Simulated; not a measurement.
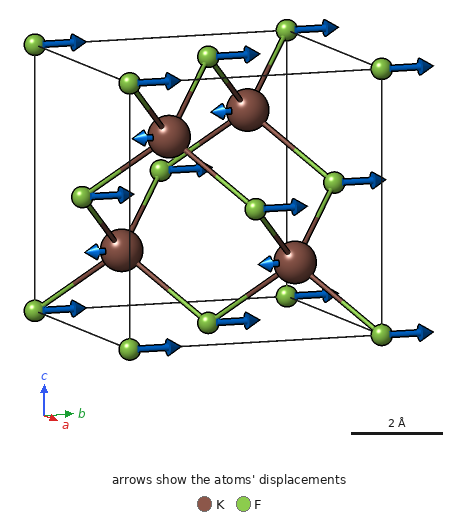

The lowest optical mode of a crystal of KF (a generated structure), space group F-43m (No. 216), at the zone centre. Displacements are drawn as blue arrows; their common scale and sign are arbitrary. The picture is a ball-and-stick view of the conventional cell (4 times the calculation's cell), seen slightly off an axis. Lengths and directions refer to the drawn axes.

All numbers below come from an electronic-structure code, DFT PBE, scalar-relativistic, plane waves, PAW.

The input:
```yaml
crystal:
  lattice:
    - [0.0, 2.9757263592, 2.9757263592]
    - [2.9757263592, 0.0, 2.9757263592]
    - [2.9757263592, 2.9757263592, 0.0]
  atoms:
    - { symbol: K, position: [0.75, 0.75, 0.75] }
    - { symbol: F, position: [0.0, 0.0, 0.0] }
basis:
  ecutwfc: 420
kpoints:
  mp_grid: { grid: [8, 8, 8] }
hamiltonian:
  xc: pbe
scf:
  occupations: { method: fixed }
output:
  eigenvalues: true
phonons:
  method: dfpt
  dielectric: true
  rigid_motions: translations
  eigenvectors: true
  qmesh: [4, 4, 4]
  temperatures: { t_max: 1000, t_step: 100 }
  qpath:
    path:
      - [[0.0, 0.0, 0.0], [-0.5, -0.5, 0.0], [-0.375, -0.375, 0.25]]
      - [[-0.375, 0.0, 0.375], [0.0, 0.0, 0.0], [0.0, 0.0, 0.5], [-0.5, -0.25, 0.25], [-0.5, -0.5, 0.0]]
    npoints: 8
```

Command:
```bash
dft run input.yaml --threads 1 --pin off --max-ram 2048MiB --backend cpu --events-out ev --progress --plain --runs-dir out
```

Frequencies are those without the non-analytic (LO–TO) term.

Question: Is the structure stable against all modes at this point?

Answer: Yes: this softest mode has a real frequency, and so have all others here. That speaks for this wave vector alone: the rest of the zone isn't judged here. This is the T₂ mode (triply degenerate; one member of the set is drawn) at 5.97 THz, the only optical level, infrared- and Raman-active by symmetry. The F sublattice moves against the K sublattice, along b; the kinetic energy is shared as F 67 %, K 33 %. Its infrared intensity is 6.3 (D/Å)²/amu for the set. The value is the transverse one; the longitudinal partner lies at 298 cm⁻¹.

Time and hardware: the PBE phonon run behind this needed 4.2 min of wall time on one thread of Arm Neoverse V1, with a peak memory of 0.94 GiB. The host was shared, and the program was a development build.
